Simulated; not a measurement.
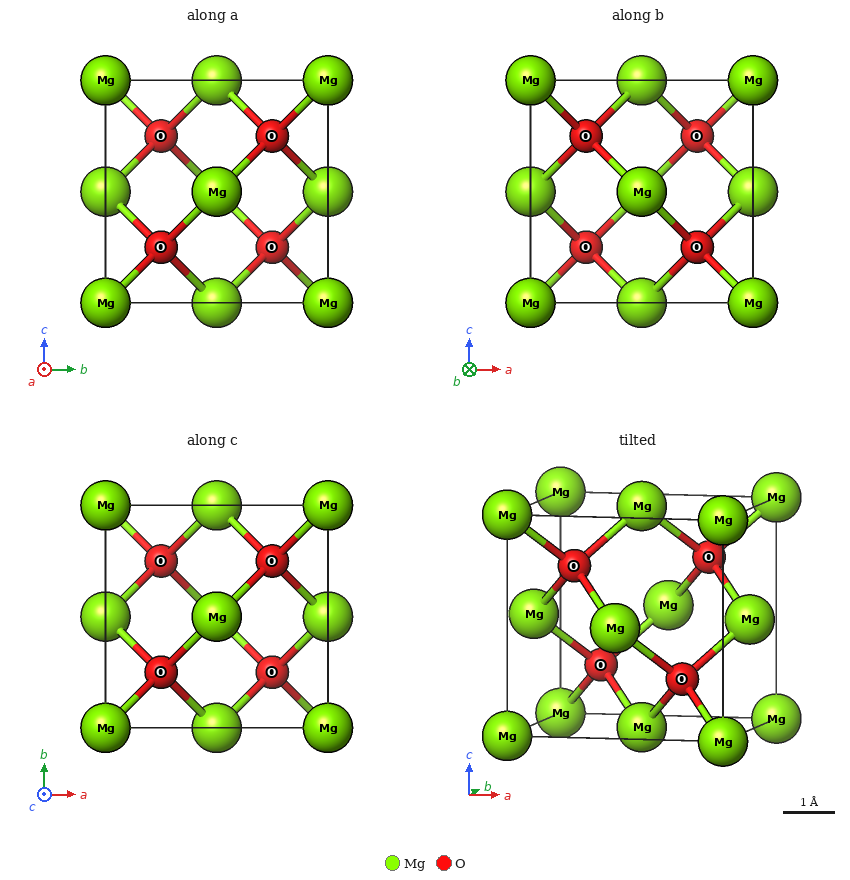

Structure drawing (ball-and-stick), viewed along the a axis, along the b axis, along the c axis and slightly off an axis. The conventional unit cell is outlined; an atom on or near a face, edge or corner is repeated at each equivalent position.

Lattice parameters: a = 4.381 Å, b = 4.381 Å, c = 4.381 Å, α = 90.00°, β = 90.00°, γ = 90.00°.

Question: Express the structure as a table of Wyckoff sites.

Answer: Space group F-43m (No. 216).
```csv
atom,site,x,y,z
Mg,4a,0.0000,0.0000,0.0000
O,4d,0.2500,0.2500,0.7500
```

Origin of the cell: a structure type filled with these elements by a generator (whether the compound takes this form wasn't checked). The cell was then strained or its atoms displaced on purpose. It went into a calculation with the program.

At this level of theory the cell isn't at rest (compressed, at 24 GPa), so its distances can differ from those at equilibrium, the more so the softer the solid.

Cost: the PBE single point behind this (2 atoms in its input) took 1.4 s on 2 threads (processor not recorded). The command was `dft run input.yaml --threads 2 --pin off --max-ram 2211MiB --backend cpu --events-out ev --progress --plain --runs-dir out`. The program was a development build.
